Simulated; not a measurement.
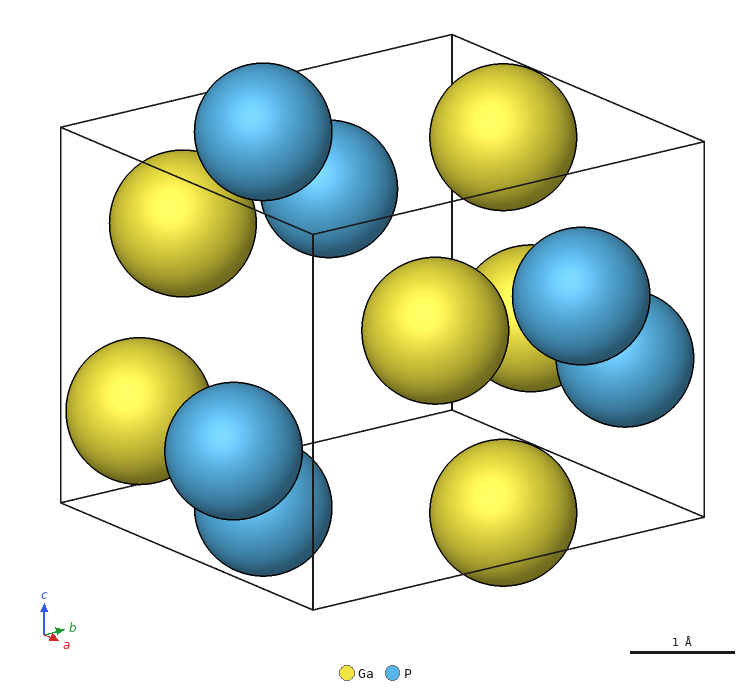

A spheres-only picture of a crystal structure, seen slightly off an axis. The edges of the simulation cell are marked.

Input used:
```yaml
crystal:
  lattice:
    - [6.2659606688, 0.0, 0.0]
    - [-3.1329803344, 5.4264811183, 0.0]
    - [0.0, 0.0, 3.6865997857]
  atoms:
    - { symbol: Ga, position: [0.3124156887, 0.0, 0.3333333333] }
    - { symbol: Ga, position: [0.0, 0.3124156887, 0.6666666667] }
    - { symbol: Ga, position: [0.6875843113, 0.6875843113, 0.0] }
    - { symbol: P, position: [0.6852899251, 0.0, 0.3333333333] }
    - { symbol: P, position: [0.0, 0.6852899251, 0.6666666667] }
    - { symbol: P, position: [0.3147100749, 0.3147100749, 0.0] }
basis:
  ecutwfc: 420
kpoints:
  mp_grid: { grid: [6, 6, 10] }
  band_path:
    path:
      - [[0.0, 0.0, 0.0], [0.5, 0.0, 0.0], [0.33333333, 0.33333333, 0.0], [0.0, 0.0, 0.0], [0.0, 0.0, 0.5], [0.5, 0.0, 0.5], [0.33333333, 0.33333333, 0.5], [0.0, 0.0, 0.5]]
      - [[0.5, 0.0, 0.5], [0.5, 0.0, 0.0]]
      - [[0.33333333, 0.33333333, 0.5], [0.33333333, 0.33333333, 0.0]]
    npoints: 14
hamiltonian:
  xc: pbe
scf:
  occupations: { method: gaussian, width: 0.1 }
  n_extra_bands: 15
output:
  forces: true
  stress: true
  eigenvalues: true
  populations: true
  dos: { projected: true, de: 0.02, nscf_kmesh: { grid: [8, 8, 12] } }
  bader: true
  write_density: true
  write_potential: true
  elf: true
  volumetric_format: npy
```
Run as:
```sh
dft run input.yaml --threads 1 --pin off --max-ram 2560MiB --backend cpu --events-out ev --progress --plain --runs-dir out
```

Theory: DFT PBE, scalar-relativistic, plane waves, PAW. Numerical settings: an energy cutoff of 420 eV, a 6×6×10 sampling of the Brillouin zone, Gaussian smearing of 0.1 eV, no spin polarisation.

State the Bader charges by element.

Ga +0.84 e; P -0.84 e.

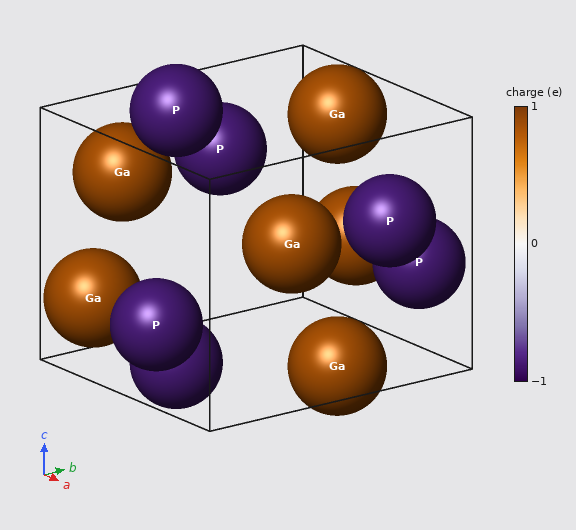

The atoms coloured by those charges.

Starting structure: a structure type filled with these elements by a generator (whether the compound takes this form wasn't checked). Earlier steps of the study may have refined or changed the cell and positions. A calculation with the program used it as input.

Timing: the PBE single point behind this (6 atoms in its input) took 2.7 min of wall time on one thread of Arm Neoverse V2, with a peak memory of 0.63 GiB. The host was shared, so the time is rough. The program was a development build.
